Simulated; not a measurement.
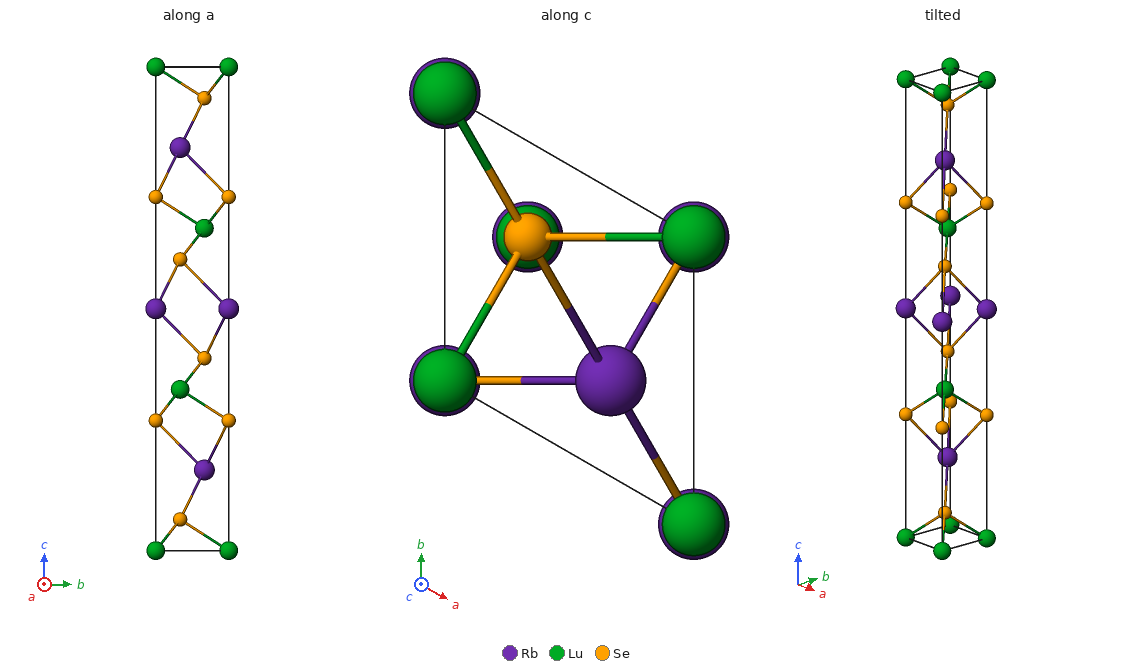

Shown here is a ball-and-stick view of the crystal, taken along the a axis, along the c axis and slightly off an axis. The frame is the conventional unit cell; atoms at its boundary are shown with their periodic copies.

Work out the formula from the picture.

RbLuSe$_{2}$. The cell holds 3 Rb, 3 Lu, 6 Se, counting shared atoms by their share.

Which Bravais lattice does it have?

Rhombohedral (trigonal R) lattice; the crystal system is trigonal.

What space-group symmetry does the structure have?

R-3m (No. 166), with Rb on 3b, Lu on 3a and Se on 6c.

Does the bonding give isolated units, chains, sheets or a framework?

With all bonds counted the structure is a three-dimensional framework. Leaving out the bonds to Rb, what remains is LuSe2 layers parallel to (001).

Provenance: a structure type known for this compound. Earlier steps of the study may have refined or changed the cell and positions. The program was used for an electronic-structure calculation on it.

The r2SCAN single point behind this (4 atoms in its input) took 31 s of wall time on 4 threads of Arm Neoverse V1, with a peak memory of 1 GiB. The host was shared, so the time is rough. The program was a development build.
